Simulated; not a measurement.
Rh

```xyz
4
Lattice="0.4057 0.4057 2.6442 -5.7927 5.7927 0.0000 -1.8862 -1.8862 0.5791" Properties=species:S:1:pos:R:3 pbc="T T T"
Rh   -4.1512    3.2081    0.1448
Rh   -1.0520    0.5146    1.4669
Rh   -3.5277    0.6984    0.4343
Rh   -6.2212    3.7976    1.7564
```

Space group Cmcm (the run itself found C2/c); set up as Rh, beta-Sn type; a generated structure, not necessarily the stable one; computed without spin polarisation.

Computed with an electronic-structure code, DFT, RPBE, plane waves (420 eV) with PAW, scalar-relativistic.

Question: What can the converged valence pseudo-density and electron localisation function tell about the bonding?

Answer: Rh–Rh (2.71 Å): the density is about 0.35 e/Å³ at the midpoint; the ELF is about 0.25 at the midpoint: no shared electron pair shows on this line.
Rh–Rh (2.71 Å): the density is about 0.35 e/Å³ at the midpoint; the ELF is about 0.25 at the midpoint: no localised pair shows between them.

Question: Does the calculation make it a metal, or give it a gap?

Answer: It is gapless in this calculation (a metal or semimetal).

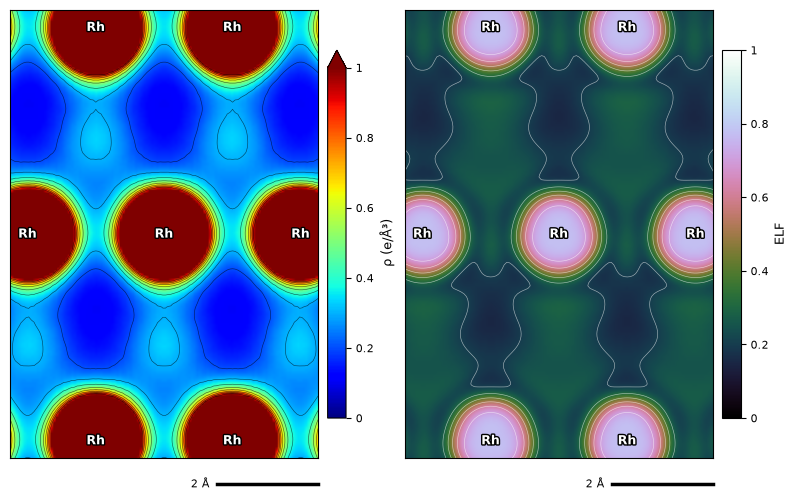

Computed valence pseudo-density and electron localisation function on the (001) plane of the conventional cell, in this order. 

The density is the valence pseudo-density of a PAW calculation; it isn't the true density close to the nuclei.

Run time: the run behind this (2 atoms in its input) took 94 s (wall time) on 2 threads (processor not recorded). The program was a development build.
